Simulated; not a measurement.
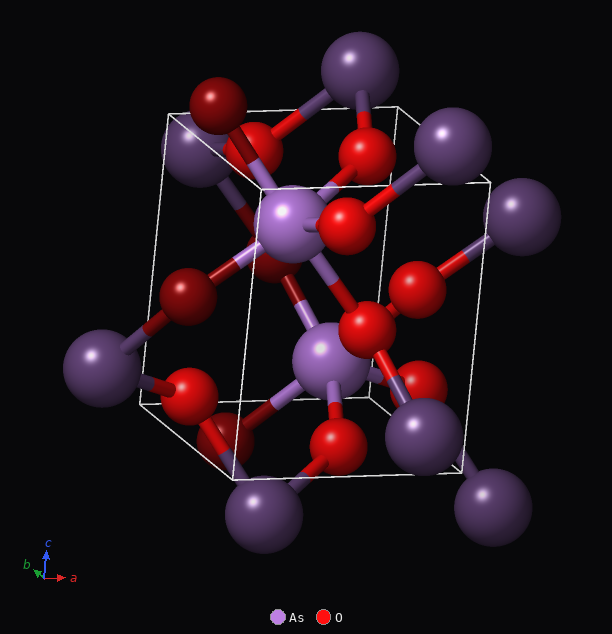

The image is a ball-and-stick drawing of a crystal, viewed slightly off an axis. The frame is the simulation cell; atoms at its boundary are shown with their periodic copies. The first bonded neighbours in the surrounding cells are also shown, in fainter colours.

The calculation's input:
```yaml
crystal:
  lattice:
    - [4.42094683, -2.2605018498, 0.007962213]
    - [4.42094683, 2.2605018498, 0.007962213]
    - [-1.7376042592, 0.0, 4.2651839718]
  atoms:
    - { symbol: As, position: [0.6936971195, 0.7124288978, 0.2061181547] }
    - { symbol: As, position: [0.2875711022, 0.3063028805, 0.7938818453] }
    - { symbol: O, position: [0.5598612642, 0.0797165544, 0.4821896681] }
    - { symbol: O, position: [0.9202834456, 0.4401387358, 0.5178103319] }
    - { symbol: O, position: [0.3685653375, 0.9470601567, 0.8782462146] }
    - { symbol: O, position: [0.0529398433, 0.6314346625, 0.1217537854] }
    - { symbol: O, position: [0.6177602263, 0.3822397737, 0.0] }
basis:
  ecutwfc: 420
kpoints:
  mp_grid: { grid: [8, 8, 6] }
  band_path:
    path:
      - [[0.0, 0.0, 0.0], [-0.32609725, 0.32609725, 0.0]]
      - [[-0.67390275, -0.32609725, 0.0], [-0.5, -0.5, 0.0], [0.0, 0.0, 0.0], [-0.5, -0.5, 0.5], [-0.72877825, -0.27122175, 0.5]]
      - [[-0.27122175, 0.27122175, 0.5], [0.0, 0.0, 0.5], [0.0, 0.0, 0.0]]
      - [[-0.5, 0.0, 0.5], [0.0, 0.0, 0.0], [-0.5, 0.0, 0.0]]
    npoints: 14
hamiltonian:
  xc: pbe
scf:
  occupations: { method: gaussian, width: 0.02 }
  n_extra_bands: 17
output:
  forces: true
  stress: true
  eigenvalues: true
  populations: true
  dos: { projected: true, de: 0.02, nscf_kmesh: { grid: [12, 12, 9] } }
  bader: true
  write_density: true
  write_potential: true
  elf: true
  volumetric_format: npy
```
Run as:
```sh
dft run input.yaml --threads 1 --pin off --max-ram 2560MiB --backend cpu --events-out ev --progress --plain --runs-dir out
```

Level of theory and settings: DFT PBE, scalar-relativistic, plane waves, PAW, a basis cut at 420 eV, k-points on an 8×8×6 grid, Gaussian smearing of 0.02 eV, no spin polarisation.

### List the Bader charges.

As +2.71 e; O -1.10 to -1.05 e.

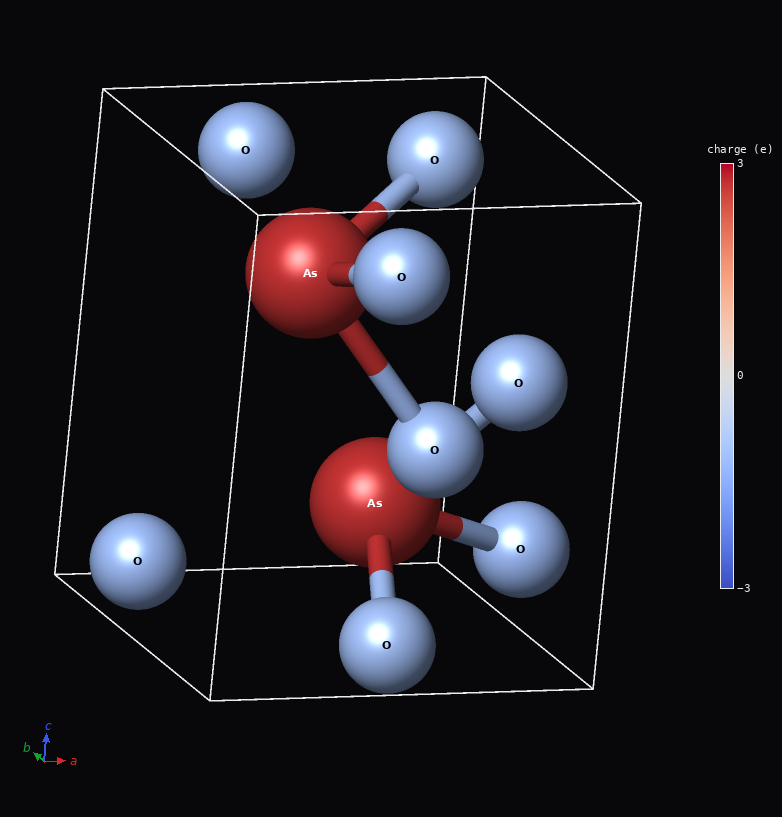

The atoms coloured by those charges.

Starting structure: a structure type filled with these elements by a generator (whether the compound takes this form wasn't checked). Earlier steps of the study may have refined or changed the cell and positions. It was run through an electronic-structure code as a DFT input.

Run time: the PBE single point behind this (7 atoms in its input) needed 4.3 min of wall time on one thread of Arm Neoverse V2, with a peak memory of 0.95 GiB. The host was shared, so the time is rough. The program was a development build.
